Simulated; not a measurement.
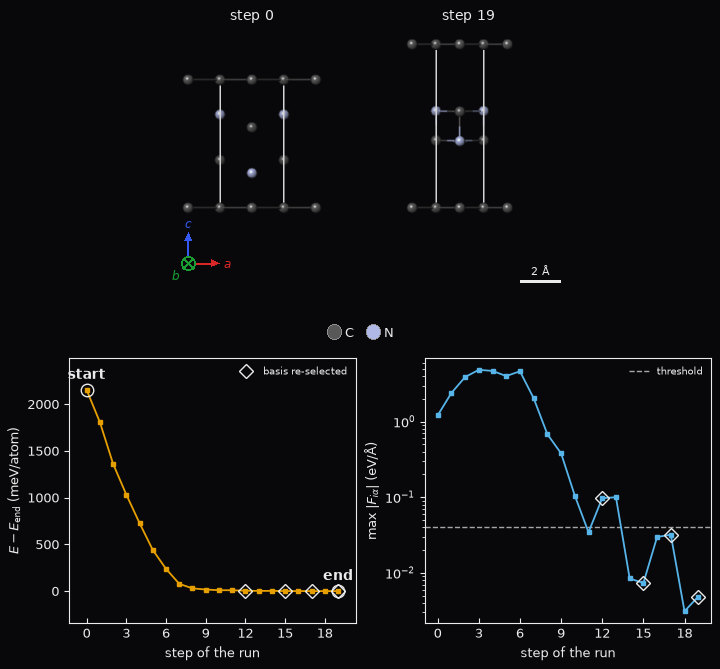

First and last geometry of a relaxation of solid C2N (a generated structure, set up in P4/nmm) (coarse preliminary run), with the history of the run. The picture is a ball-and-stick view of the cell of the calculation, seen along the b axis.

The calculation used an electronic-structure code, DFT PBE, scalar-relativistic, plane waves, PAW. Set-up: plane-wave cutoff 420 eV; k-point mesh 6 × 6 × 4; occupations gaussian; smearing width 0.1 eV; no spin polarisation; cell and atoms relaxed; force threshold 0.04 eV/Å; at most 70 steps.

Question: Did the run converge, and what did it change?

Answer: It converged. Over 15 accepted moves (19 points after the start) the energy falls by 2153 meV per atom. Largest force component: 1.2 eV/Å at the start, 0.0049 eV/Å at the end. The pressure goes from −31.03 to 0.05 GPa. At 4 points the geometry stayed and the basis and grid were re-selected for the new cell (energy shift of 5.9 meV per atom at most each time). The largest moves relative to the cell, 1.13 Å, are those of N atoms. By element the largest moves are N 1.13 Å, C 0.33 Å. The volume changes by −28.9 %, with a = b 3.240 → 2.417 Å (−25.4 %), c 6.495 → 8.295 Å (+27.7 %). Some distances before and after: C–N 2.315 → 1.495 Å, C–N 2.382 → 1.709 Å, C–C 2.291 → 1.709 Å. New near contacts form, among them: C–N (2.32 → 1.50 Å), C–N (2.38 → 1.71 Å). The space group stays P4/nmm (No. 129). The run took 110 s on 1 thread of Intel(R) Xeon(R) Processor @ 2.50GHz (Skylake/Cascade Lake), with other jobs on the host, peak memory 0.36 GiB.

```
step  E − E(0), meV/atom  largest force component, eV/Å  pressure, GPa  volume, Å³/atom                      note
   0                0.00                         1.2105         -31.03           11.363                          
   1             -344.27                         2.3909         -30.14            9.911                          
   2             -790.39                         3.8856         -29.19            8.732                          
   3            -1120.11                         4.8430         -19.15            7.554                          
   4            -1424.49                         4.6823           2.94            6.608                          
   5            -1712.14                         4.0052          13.12            6.432                          
   6            -1914.20                         4.6326          11.24            6.562                          
   7            -2074.11                         2.0370          10.75            6.559                          
   8            -2123.01                         0.6808           5.04            6.810                          
   9            -2135.40                         0.3804           1.42            7.088                          
  10            -2142.63                         0.1050           0.94            7.400                          
  11            -2142.89                         0.0345           0.17            7.559                          
  12            -2148.80                         0.0971           0.69            7.559  same geometry, new basis
  13            -2150.06                         0.1000          -0.05            7.801                          
  14            -2149.86                         0.0084          -0.08            7.881                          
  15            -2152.09                         0.0073           0.31            7.881  same geometry, new basis
  16            -2151.88                         0.0298           0.19            7.993                          
  17            -2152.45                         0.0319           0.24            7.993  same geometry, new basis
  18            -2152.14                         0.0031           0.04            8.077                          
  19            -2152.60                         0.0049           0.05            8.077  same geometry, new basis
```
